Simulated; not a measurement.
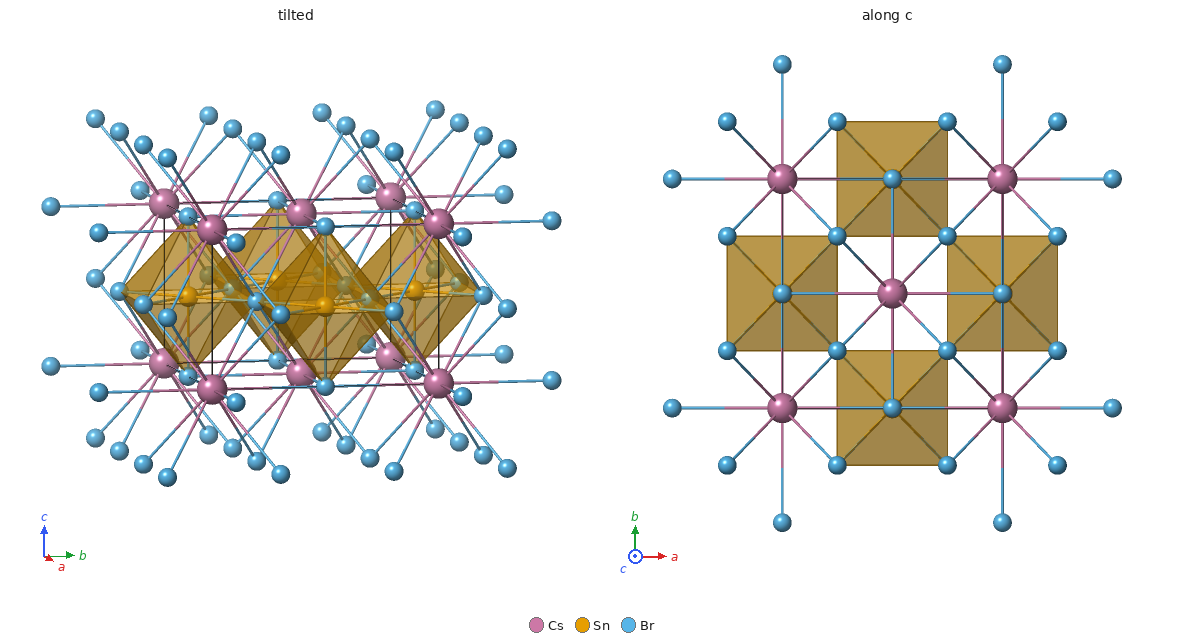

Structure drawing (polyhedral), viewed slightly off an axis and along the c axis. The edges of the conventional unit cell are marked. Some atoms of the next cells are drawn as well.

CsSnBr₃, space group Cmmm (No. 65), a = 8.095 Å, b = 8.426 Å, c = 5.841 Å, α = 90.00°, β = 90.00°, γ = 90.00°. Starting structure: a structure type filled with these elements by a generator (whether the compound takes this form wasn't checked). The cell was then strained or its atoms displaced on purpose. It went into a calculation with the program.

This one geometry was computed with an electronic-structure code (DFT, plane waves, PAW) at three levels of theory: PBE, r2SCAN and HSE06. It was relaxed with r2SCAN and then strained.

> How does the band gap change with the level of theory?

PBE: a gap of 0.45 eV, direct; r2SCAN: a gap of 0.62 eV, direct; HSE06: a gap of 0.88 eV, direct.

> Collect the results in a table.

| level | cutoff (eV) | k-mesh of the run's cell | gap (eV) | pressure (GPa) |
| --- | --- | --- | --- | --- |
| PBE | 420 | 4×4×4 | 0.45 | 0.7 |
| r2SCAN | 500 | 4×4×4 | 0.62 | 0.0 |
| HSE06 | 420 | 4×4×4 | 0.88 | 0.3 |

Gaps are taken on the k-mesh, the band path or extra points of each run.

Wall times with 5 atoms in the input: PBE single point, 8.3 s; r2SCAN single point, 20 s; HSE06 single point, 9.6 min. They ran on 2 threads (processor not recorded). The times give a sense of scale, and aren't a controlled comparison. The program was a development build.
